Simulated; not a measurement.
Input

```
crystal:
  lattice:
    - [-1.7960222097, 1.7960222097, 5.1393000873]
    - [1.7960222097, -1.7960222097, 5.1393000873]
    - [1.7960222097, 1.7960222097, -5.1393000873]
  atoms:
    - { symbol: La, position: [0.0, 0.0, 0.0] }
    - { symbol: Co, position: [0.75, 0.25, 0.5] }
    - { symbol: Co, position: [0.25, 0.75, 0.5] }
    - { symbol: B, position: [0.3330637528, 0.3330637528, 0.0] }
    - { symbol: B, position: [0.6669362472, 0.6669362472, 0.0] }
basis:
  ecutwfc: 420
kpoints:
  mp_grid: { grid: [12, 12, 12] }
hamiltonian:
  xc: pbe
scf:
  occupations: { method: gaussian, width: 0.05 }
output:
  forces: true
  stress: true
  eigenvalues: true
  write_density: true
  write_potential: true
  elf: true
  volumetric_format: npy
relax:
  adjacent_minimum: "off"
  f_tol: 0.005
  max_steps: 80
  cell: { stress_tol: 0.05 }
```

Run with:

```sh
dft run input.yaml --threads 8 --pin off --max-ram 14336MiB --backend cpu --events-out ev --progress --plain --runs-dir out
```

Below, planes, directions and counts refer to the conventional cell (a = 3.60 Å, b = 3.60 Å, c = 10.27 Å, α = 90.00°, β = 90.00°, γ = 90.00°).

Space group I4/mmm; a generated structure, not necessarily the stable one; computed without spin polarisation.

All numbers below come from DFT PBE, scalar-relativistic, plane waves, PAW.

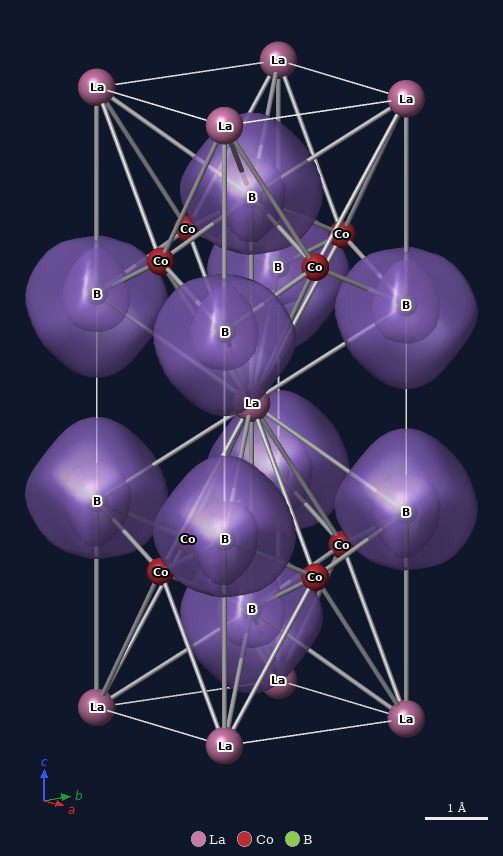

LaCo₂B₂. Isosurface of the ELF at 0.55 (purple), seen at an oblique angle. Only the valence region is drawn (cores and ρ < 0.01 e/Å³ removed). Sticks mark near contacts.

In a PAW calculation such maps are meaningful between the atoms, not at the nuclei.

Q: What do the ELF domains correspond to?

A: The ELF exceeds this value in four regions wrapped around B (the valence shell of each), counted in one cell of 10 atoms. Any copies at cell faces, edges or corners count once. Along the contacts the grid gives the following. Co–B (1.99 Å): the ELF peaks at about 0.70 in the valence shell of B, 0.7 Å from its nucleus, and is about 0.35 at the midpoint. La–B (3.07 Å): the ELF peaks at about 0.70 in the valence shell of B, 0.8 Å from its nucleus, and drops to about 0.15 between the two atoms.

Q: Does the calculation make it a metal, or give it a gap?

A: It has no gap at the Fermi level at this level of theory.

Cost: the PBE cell relaxation behind this (5 atoms in its input) needed 13 s of wall time on 8 threads of Arm Neoverse V2, with a peak memory of 0.7 GiB. The host was shared with other jobs. The program was a development build.
